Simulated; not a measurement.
# PtSe2: geometry relaxation (part 2 of 2)

Continued. System: PtSe2 (P1, 6 atoms in the cell). Method: DFT, PBEsol, plane waves, PAW; cutoff 420 eV, 6×6×6 k-mesh, Fermi–Dirac smearing of 0.05 eV. The structure was built on a prototype by a generator. The run did not end well.

Geometry of the input (Å; fractional positions):
```
0.0061  3.0937  3.0864
6.1338  -0.0160  6.2011
3.0633  3.1042  -0.0044
Pt -0.0125  0.0035  0.0205
Se 0.2528  0.1256  0.2394
Se 0.7354  0.3789  0.7572
Pt 0.0003  0.5027  -0.0105
Se 0.2511  0.6191  0.2505
Se 0.7555  0.8745  0.7428
```

**Log, continued**
```
Crystal: 6 atoms, lattice volume = 136.386 Å³
Basis set: ecut = 420 eV, 2675 PW (Γ), exchange–correlation on 50×100×80 points (8 copies of the dense FFT grid, shifted against one another)
iter 1 solved again at ethr=3.05e-8 eV; its pass at ethr=3.10e-3 eV (dr2=3.05e-5 eV) is discarded
SCF iter   1: F=—  HF=-46466.784037 eV  |F-HF|=—  |Δ(HF+E_count)|=         —  Δρ=1.69e-4  dr2=2.46e-5  ethr=3.05e-8  ⟨swp⟩=3.0  Hψ=28124  notcnv=0
preconditioner: auto → Resta (q_TF=auto, 2.591 Å⁻¹)  ε∞=5.5  [insulator: Δε(μ)=0.380 eV  Ē_g=9.916 eV  σ=0.050 eV  W_gap=0.96  n_scr=40 (ndim 8)  ℏωp=21.1 eV  f_vac=0.119  D(μ)=0.03/eV (n_scr^D=0)  ε∞_Penn≈5.5]
SCF iter   2: F=—  HF=-46466.784011 eV  |F-HF|=—  |Δ(HF+E_count)|=   2.56e-5  Δρ=9.03e-5  dr2=5.69e-6  ethr=2.46e-8  ⟨swp⟩=2.0  Hψ=7306  notcnv=0
SCF iter   3: F=—  HF=-46466.784010 eV  |F-HF|=—  |Δ(HF+E_count)|=   8.57e-7  Δρ=3.16e-5  dr2=1.64e-6  ethr=5.69e-9  ⟨swp⟩=2.9  Hψ=11816  notcnv=0
SCF iter   4: F=—  HF=-46466.784010 eV  |F-HF|=—  |Δ(HF+E_count)|=   2.48e-7  Δρ=7.46e-6  dr2=7.35e-8  ethr=1.64e-9  ⟨swp⟩=2.4  Hψ=9327  notcnv=0
SCF iter   5: F=-46466.784010 eV  HF=-46466.784010 eV  |F-HF|=1.47e-9  |Δ(HF+E_count)|=   9.53e-9  Δρ=1.47e-6  dr2=3.61e-9  ethr=3.27e-11  ⟨swp⟩=7.2  Hψ=40879  notcnv=0
SCF 29 converged in 5 iterations: F = -46466.784010 eV  dr2 = 3.61e-9
relax step  29: F+E_penalty+E_count = -46466.78400991 eV  Δ(F+E_penalty+E_count) = -5.888e-5 eV  max|allowed force component| = 2.917e-4 eV/Å  Δτ_max = 0.0022 Å  P = +0.001 GPa  Ω = 136.386 Å³  energy of the carried Pulay correction = -9.407e-4 eV  (5 SCF iters, dr2 threshold 3.27e-8 eV, accepted)
Basis set: ecut = 420 eV, 2675 PW (Γ), exchange–correlation on 50×100×90 points (8 copies of the dense FFT grid, shifted against one another)
iter 1 solved again at ethr=1.25e-7 eV; its pass at ethr=3.10e-3 eV (dr2=1.25e-4 eV) is discarded
SCF iter   1: F=—  HF=-46466.780298 eV  |F-HF|=—  |Δ(HF+E_count)|=         —  Δρ=5.74e-4  dr2=1.26e-5  ethr=1.25e-7  ⟨swp⟩=3.6  Hψ=39641  notcnv=0
preconditioner: auto → Resta (q_TF=auto, 2.591 Å⁻¹)  ε∞=5.5  [insulator: Δε(μ)=0.382 eV  Ē_g=9.917 eV  σ=0.050 eV  W_gap=0.96  n_scr=40 (ndim 8)  ℏωp=21.1 eV  f_vac=0.121  D(μ)=0.03/eV (n_scr^D=0)  ε∞_Penn≈5.5]
SCF iter   2: F=—  HF=-46466.783735 eV  |F-HF|=—  |Δ(HF+E_count)|=   3.44e-3  Δρ=2.91e-4  dr2=2.62e-6  ethr=1.26e-8  ⟨swp⟩=2.7  Hψ=9325  notcnv=0
SCF iter   3: F=—  HF=-46466.784816 eV  |F-HF|=—  |Δ(HF+E_count)|=   1.08e-3  Δρ=3.50e-5  dr2=2.19e-7  ethr=2.62e-9  ⟨swp⟩=2.7  Hψ=9318  notcnv=0
SCF iter   4: F=—  HF=-46466.784829 eV  |F-HF|=—  |Δ(HF+E_count)|=   1.37e-5  Δρ=8.41e-6  dr2=1.11e-7  ethr=2.19e-10  ⟨swp⟩=2.0  Hψ=12080  notcnv=0
SCF iter   5: F=—  HF=-46466.784830 eV  |F-HF|=—  |Δ(HF+E_count)|=   4.31e-7  Δρ=1.64e-6  dr2=9.66e-9  ethr=1.11e-10  ⟨swp⟩=2.0  Hψ=7815  notcnv=0
SCF iter   6: F=—  HF=-46466.784830 eV  |F-HF|=—  |Δ(HF+E_count)|=   1.05e-8  Δρ=5.69e-7  dr2=1.09e-9  ethr=9.66e-12  ⟨swp⟩=2.0  Hψ=9180  notcnv=0
```

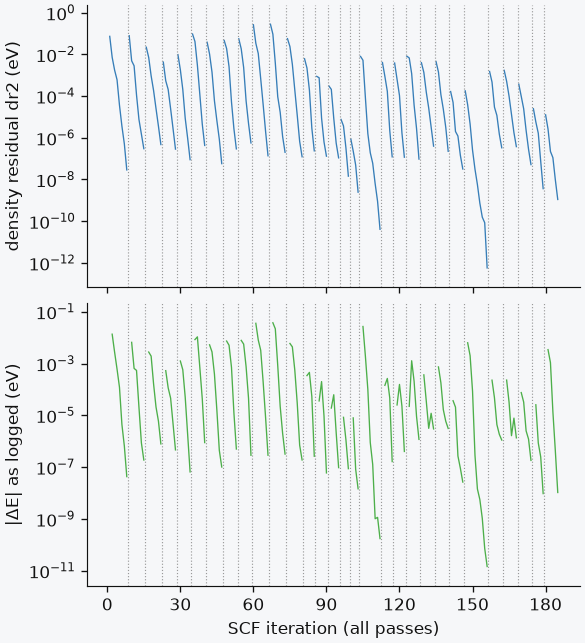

Fig. 1: Convergence of the self-consistent field: density residual dr2 and size of the energy change against the SCF iteration. Dotted lines part the SCF passes that the log prints in full.

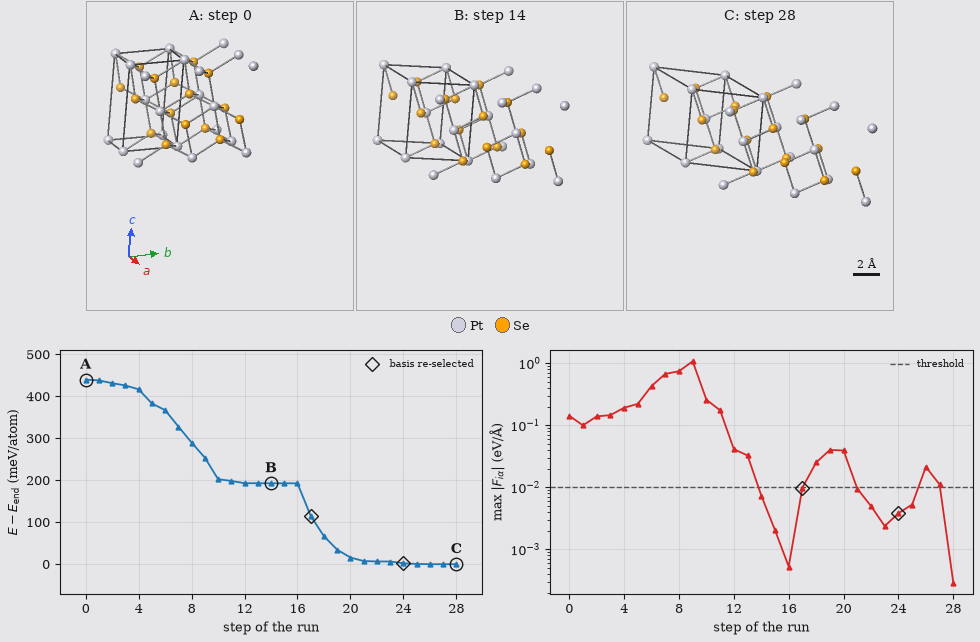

Fig. 2: Frames of the relaxation (ball-and-stick view of the reduced cell, repeated 2 × 2 × 1, seen slightly off an axis) above the curves, on which the letters mark them (the first geometry is step 0 here and step 1 in the log).

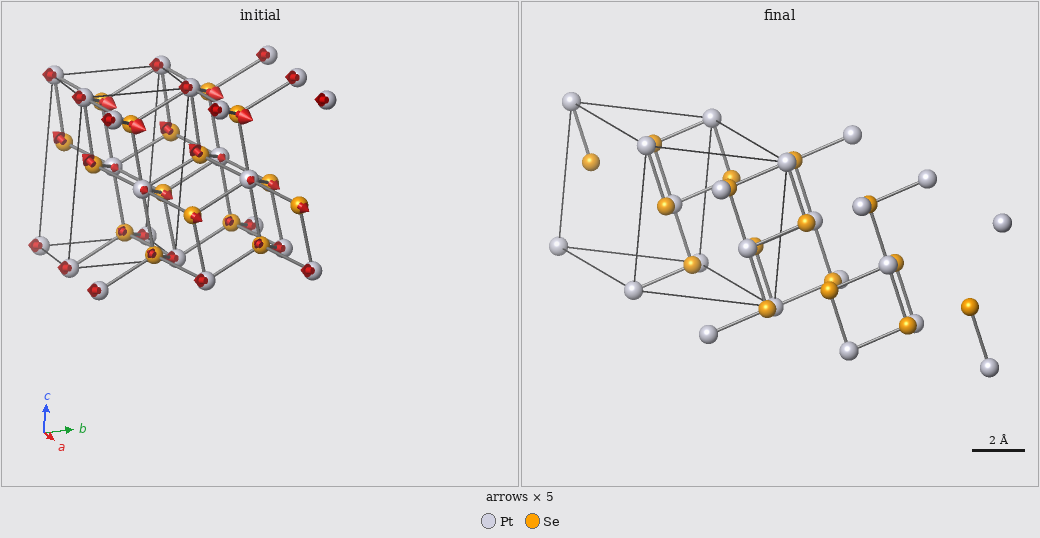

Fig. 3: Before (left) and after (right) the relaxation, at one scale (ball-and-stick view of the reduced cell, repeated 2 × 2 × 1, seen slightly off an axis). The red arrows give the displacements (without the part carried along by the change of the cell), magnified 5 times. The run was cut off at its time limit before the relaxation converged, so the last structure is only a point on the way. Over 26 geometry steps the energy falls by 440 meV per atom. The largest force component goes from 0.14 to 0.00029 eV/Å. The pressure goes from 1.89 to 0.00 GPa. 2 further SCFs at an unchanged geometry re-selected the plane-wave basis for the new cell. Se6 moves most relative to the cell: 0.18 Å. Largest moves by element: Se 0.18 Å, Pt 0.12 Å. The drawn cell changes as follows: a 4.347 → 6.129 Å (+41.0 %), b 4.361 → 6.128 Å (+40.5 %), c 7.545 → 6.414 Å (−15.0 %), α 73.9° → 79.7°, β 73.9° → 79.7°, γ 60.2° → 35.2°; the volume changes by +15.9 %. Distances before and after: Pt1–Se6 2.580 → 4.441 Å, Pt4–Se5 2.637 → 4.441 Å, Se3–Pt4 2.740 → 4.441 Å, Pt1–Se2 2.787 → 4.441 Å. Near contacts open: Pt1–Se2 (2.79 → 4.44 Å), Pt1–Se6 (2.58 → 4.44 Å), Pt4–Se5 (2.64 → 4.44 Å), Se3–Pt4 (2.74 → 4.44 Å). Among the angles that change: Se2–Pt1–Se2 114.0° → 95.6°, Pt1–Se2–Pt1 114.0° → 95.6°, Se3–Pt4–Se3 112.1° → 95.6°. The space group (tolerance 0.01 Å) goes from P1 (No. 1) to C2/m (No. 12). The energy change given includes the shifts at the re-selections in mid-walk, which come without any move. (Atoms are counted from 1 in the order of the input.)

**Trajectory as extended XYZ (Å, eV, eV/Å), 13 of the 29 frames kept, from step=1 to step=29**
```
6
Lattice="0.0061 3.0937 3.0864 6.1338 -0.0160 6.2011 3.0633 3.1042 -0.0044" Properties=species:S:1:pos:R:3:forces:R:3 step=1 energy=-46464.14548 pressure_GPa=1.89
Pt    0.0838    0.0248   -0.0173   -0.0337  -0.0192  -0.0184
Se    1.5056    1.5235    1.5584   -0.0686   0.0189  -0.0051
Se    4.6484    4.6197    4.6163   -0.1427   0.1248  -0.0571
Pt    3.0514   -0.0398    3.1185    0.0991  -0.0323   0.0245
Se    4.5660    1.5447    4.6128    0.0803  -0.0728   0.1039
Se    7.6440    4.6293    7.7514    0.0655  -0.0194  -0.0478
6
Lattice="0.0069 3.0817 3.0782 6.1534 -0.0811 6.2513 3.0835 3.1356 -0.0473" Properties=species:S:1:pos:R:3:forces:R:3 step=3 energy=-46464.19518 pressure_GPa=-0.74
Pt    0.0945    0.0540   -0.0594    0.0150   0.1369  -0.1394
Se    1.4811    1.4799    1.5891   -0.0583  -0.0789   0.0855
Se    4.6332    4.6611    4.5733    0.0852   0.0423  -0.0417
Pt    3.0698   -0.0942    3.1770   -0.0302  -0.1071   0.0851
Se    4.6093    1.4896    4.6595   -0.0049  -0.0100   0.0219
Se    7.7023    4.5878    7.7242   -0.0068   0.0168  -0.0114
6
Lattice="0.0050 2.9714 2.9725 5.9237 -0.1430 6.0983 3.1745 3.2565 -0.2812" Properties=species:S:1:pos:R:3:forces:R:3 step=6 energy=-46464.48503 pressure_GPa=0.25
Pt    0.1621    0.1984   -0.2034   -0.2031  -0.1860   0.1628
Se    1.5248    1.3836    1.5801    0.2216   0.1500  -0.1549
Se    4.5589    4.7057    4.2004    0.1469  -0.0240   0.0473
Pt    2.8783   -0.2446    3.2099   -0.2176   0.0398  -0.0626
Se    4.4487    1.4558    4.4776   -0.0096  -0.0384   0.0563
Se    7.6203    4.5474    7.3385    0.0619   0.0585  -0.0488
6
Lattice="0.0029 2.8814 2.8769 5.5719 -0.1244 5.8845 3.2927 3.4441 -0.5620" Properties=species:S:1:pos:R:3:forces:R:3 step=8 energy=-46464.81460 pressure_GPa=0.91
Pt    0.1710    0.2045   -0.2105   -0.2737  -0.5192   0.5036
Se    1.6502    1.4683    1.4028    0.4111   0.0709  -0.0813
Se    4.4759    4.7882    3.8351   -0.6740  -0.0879   0.0926
Pt    2.6240   -0.2727    3.1313    0.3685   0.4742  -0.4371
Se    4.2198    1.4749    4.2656   -0.2110  -0.0024   0.0130
Se    7.4034    4.6263    6.8925    0.3791   0.0644  -0.0906
6
Lattice="0.0040 2.7916 2.7825 5.1976 -0.0442 5.6179 3.4278 3.6320 -0.8397" Properties=species:S:1:pos:R:3:forces:R:3 step=10 energy=-46465.25954 pressure_GPa=1.65
Pt    0.0607    0.0489   -0.0527    0.3130   0.3872  -0.4056
Se    1.7502    1.5584    1.2216   -1.0759  -0.1321   0.1089
Se    4.2959    4.8218    3.5241    0.9666   0.1333  -0.1062
Pt    2.5268   -0.0942    2.8593   -0.0230  -0.2529   0.3080
Se    4.0081    1.5712    3.9797    0.6726  -0.2087   0.2272
Se    7.2376    4.7819    6.3745   -0.8533   0.0732  -0.1323
6
Lattice="-0.0011 2.7098 2.6950 5.3650 -0.0029 5.3908 3.6140 3.6252 -0.9205" Properties=species:S:1:pos:R:3:forces:R:3 step=13 energy=-46465.62556 pressure_GPa=0.20
Pt    0.0039   -0.0078   -0.0034   -0.0003  -0.0010  -0.0052
Se    1.5881    1.5845    1.1021   -0.0320  -0.0288   0.0388
Se    4.7143    4.7332    3.3604    0.0382   0.0309  -0.0414
Pt    2.6862   -0.0092    2.6909   -0.0007  -0.0014   0.0076
Se    4.2709    1.5821    3.7979   -0.0319  -0.0234   0.0316
Se    7.3976    4.7330    6.0549    0.0268   0.0237  -0.0314
6
Lattice="0.0065 2.7059 2.6933 5.3796 -0.0014 5.4009 3.6261 3.6327 -0.9244" Properties=species:S:1:pos:R:3:forces:R:3 step=15 energy=-46465.62692 pressure_GPa=-0.05
Pt    0.0038   -0.0078   -0.0040    0.0000   0.0000   0.0006
Se    1.5934    1.5784    1.1032   -0.0070   0.0028   0.0048
Se    4.7366    4.7438    3.3585    0.0060  -0.0024  -0.0051
Pt    2.6935   -0.0085    2.6967   -0.0001   0.0005  -0.0012
Se    4.2830    1.5780    3.8036   -0.0063   0.0010   0.0056
Se    7.4264    4.7429    6.0588    0.0074  -0.0019  -0.0047
6
Lattice="0.0055 2.7059 2.6946 5.3787 -0.0007 5.4010 3.6254 3.6311 -0.9238" Properties=species:S:1:pos:R:3:forces:R:3 step=17 energy=-46465.62695 pressure_GPa=-0.00
Pt    0.0038   -0.0078   -0.0039    0.0000   0.0000   0.0000
Se    1.5917    1.5794    1.1045   -0.0005   0.0004   0.0001
Se    4.7361    4.7416    3.3592    0.0004  -0.0003  -0.0001
Pt    2.6931   -0.0082    2.6966    0.0000   0.0000   0.0000
Se    4.2811    1.5790    3.8049   -0.0003   0.0003   0.0000
Se    7.4255    4.7412    6.0596    0.0004  -0.0004   0.0000
6
Lattice="0.0059 2.6583 2.6421 5.2980 0.0164 5.2793 3.8318 3.8178 -1.1587" Properties=species:S:1:pos:R:3:forces:R:3 step=20 energy=-46466.57655 pressure_GPa=1.94
Pt    0.0039   -0.0075   -0.0040   -0.0026  -0.0028   0.0012
Se    1.6154    1.6095    1.0236   -0.0379  -0.0315   0.0271
Se    4.8785    4.8590    3.0922    0.0401   0.0358  -0.0313
Pt    2.6527    0.0004    2.6359   -0.0015   0.0011   0.0002
Se    4.2642    1.6184    3.6628   -0.0381  -0.0364   0.0303
Se    7.5279    4.8675    5.7314    0.0400   0.0338  -0.0275
6
Lattice="0.0049 2.6347 2.6227 5.2954 0.0489 5.2059 4.0615 4.0039 -1.3704" Properties=species:S:1:pos:R:3:forces:R:3 step=22 energy=-46466.73881 pressure_GPa=0.37
Pt    0.0041   -0.0078   -0.0040   -0.0048   0.0007   0.0003
Se    1.6186    1.6271    0.9849    0.0005  -0.0041   0.0069
Se    5.1026    5.0204    2.8630    0.0035   0.0069  -0.0095
Pt    2.6512    0.0171    2.5993    0.0012  -0.0021   0.0008
Se    4.2661    1.6519    3.5884   -0.0011  -0.0047   0.0040
Se    7.7508    5.0451    5.4648    0.0007   0.0034  -0.0025
6
Lattice="0.0027 2.6283 2.6233 5.2465 0.0010 5.2510 4.0749 4.0564 -1.4317" Properties=species:S:1:pos:R:3:forces:R:3 step=24 energy=-46466.74550 pressure_GPa=-0.01
Pt    0.0037   -0.0076   -0.0038    0.0000   0.0000   0.0000
Se    1.6250    1.6130    0.9993   -0.0024  -0.0005  -0.0001
Se    5.0832    5.0570    2.8102    0.0023   0.0005   0.0001
Pt    2.6269   -0.0071    2.6217    0.0000   0.0000   0.0000
Se    4.2482    1.6135    3.6248   -0.0023  -0.0005  -0.0001
Se    7.7065    5.0575    5.4357    0.0024   0.0006   0.0001
6
Lattice="0.0010 2.6225 2.6206 5.2447 0.0070 5.2361 4.1918 4.1616 -1.5450" Properties=species:S:1:pos:R:3:forces:R:3 step=27 energy=-46466.78375 pressure_GPa=-0.18
Pt    0.0037   -0.0076   -0.0038    0.0000   0.0000   0.0000
Se    1.6266    1.6183    0.9910   -0.0212  -0.0184   0.0192
Se    5.1958    5.1541    2.6952    0.0214   0.0184  -0.0191
Pt    2.6260   -0.0041    2.6143    0.0000   0.0000   0.0000
Se    4.2490    1.6218    3.6090   -0.0214  -0.0183   0.0191
Se    7.8182    5.1576    5.3133    0.0213   0.0184  -0.0191
6
Lattice="0.0010 2.6214 2.6193 5.2395 0.0048 5.2358 4.2043 4.1765 -1.5609" Properties=species:S:1:pos:R:3:forces:R:3 step=29 energy=-46466.78401 pressure_GPa=0.00
Pt    0.0037   -0.0076   -0.0038   -0.0002   0.0001  -0.0001
Se    1.6253    1.6164    0.9917    0.0000  -0.0003   0.0003
Se    5.2071    5.1686    2.6771    0.0000   0.0003  -0.0002
Pt    2.6234   -0.0052    2.6141    0.0002  -0.0001   0.0001
Se    4.2450    1.6188    3.6096    0.0001  -0.0002   0.0002
Se    7.8269    5.1710    5.2950   -0.0001   0.0002  -0.0002
```

The PBEsol relaxation behind this (6 atoms in its input) was stopped at its time limit after 25 min of wall time on 2 threads of Arm Neoverse V1, with a peak memory of 0.99 GiB. The command was `dft run input.yaml --threads 2 --pin off --max-ram 2211MiB --backend cpu --events-out ev --progress --plain --runs-dir out`. The host was shared with other jobs. The program was a development build.
